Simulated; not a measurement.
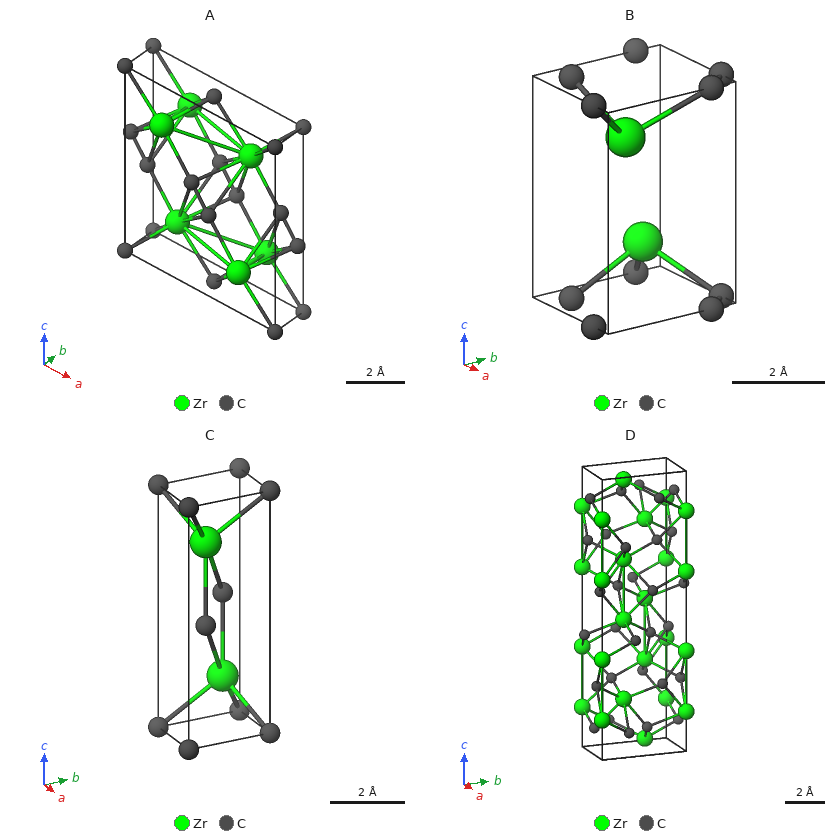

Four structures of Zr$_{2}$C$_{3}$, each relaxed to rest (conventional cells in solid outline, small ones repeated, each panel with its own scale). Method: DFT PBE, scalar-relativistic, plane waves, PAW, without spin polarisation.

> Name the structure in each panel.

A: 10 atoms a cell on a base-centred monoclinic lattice, C2/m; B: 5 atoms a cell on a primitive hexagonal lattice, P321; C: 5 atoms a cell on a primitive hexagonal lattice, P-3m1; D: 30 atoms a cell on a rhombohedral (trigonal R) lattice, R-3c.

> Which of these is lowest in energy, and how far above it do the others lie?

A, then C (+411 meV/atom), B (+1016 meV/atom) and D (+1052 meV/atom), energies at zero smearing.

> Collect the results in a table.

| panel | structure | E − E(lowest) (meV/atom) | volume (Å³/atom) | gap (eV) |
| --- | --- | --- | --- | --- |
| A | C2/m | 0 | 12.3 | metal |
| C | P-3m1 | 411 | 11.6 | metal |
| B | P321 | 1016 | 17.1 | metal |
| D | R-3c | 1052 | 14.3 | metal |

Some of these may be structure types tried for this composition rather than known phases, and the most stable form need not be among them. Gaps are taken on the k-mesh, the band path or extra points of each run.

Cost: 4 timed runs behind this (PBE cell relaxation; inputs of 5 to 10 atoms) needed 22 s to 7.9 min of wall time each, on one thread of Arm Neoverse V1 or Intel Xeon 6975P-C (Granite Rapids). Launch command: `dft run input.yaml --threads 1 --pin off --max-ram 2560MiB --backend cpu --events-out ev --progress --plain --runs-dir out`. The hosts were shared with other jobs. The program was a development build.
